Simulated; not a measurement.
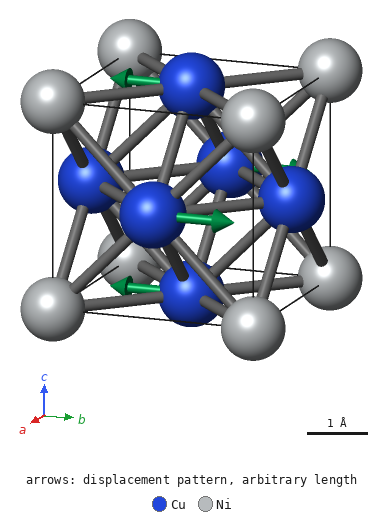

The lowest optical mode of crystalline Cu3Ni (a generated structure), space group Pm-3m (No. 221), at the zone centre. The green arrows are the displacements of the atoms (eigenvector over the root of the mass), of arbitrary overall length and sign. Style: ball-and-stick. Shown: the cell of the calculation, slightly off an axis.

All numbers below come from an electronic-structure code, DFT PBE, scalar-relativistic, plane waves, PAW.

The input:
```yaml
crystal:
  lattice:
    - [3.5984957219, 0.0, 0.0]
    - [0.0, 3.5984957219, 0.0]
    - [0.0, 0.0, 3.5984957219]
  atoms:
    - { symbol: Cu, position: [0.0, 0.5, 0.5] }
    - { symbol: Cu, position: [0.5, 0.0, 0.5] }
    - { symbol: Cu, position: [0.5, 0.5, 0.0] }
    - { symbol: Ni, position: [0.0, 0.0, 0.0] }
basis:
  ecutwfc: 420
kpoints:
  mp_grid: { grid: [14, 14, 14] }
hamiltonian:
  xc: pbe
scf:
  occupations: { method: fermi_dirac, width: 0.15 }
output:
  eigenvalues: true
phonons:
  method: dfpt
  eigenvectors: true
```

Command:
```bash
dft run input.yaml --threads 1 --pin off --max-ram 2560MiB --backend cpu --events-out ev --progress --plain --runs-dir out
```

The frequencies depend somewhat on the k-mesh and the smearing.

Is the structure stable against all modes at this point?

Answer. Yes: this softest mode has a real frequency, and so have all others here. That speaks for this wave vector alone: the rest of the zone isn't judged here. This is the T₂u mode (triply degenerate; one member of the set is drawn) at 21.3 meV, the lowest optical level, silent by symmetry (neither infrared- nor Raman-active). The Ni atoms stay at rest; atoms of one kind move against one another, with no net shift of their sublattice.

Limits of the set-up: an element that often carries a moment was run without spin polarisation.

Cost: the PBE phonon run behind this took 13 min of wall time on one thread of Arm Neoverse V2, with a peak memory of 2.5 GiB. The host was shared, so the time is rough. The program was a development build.
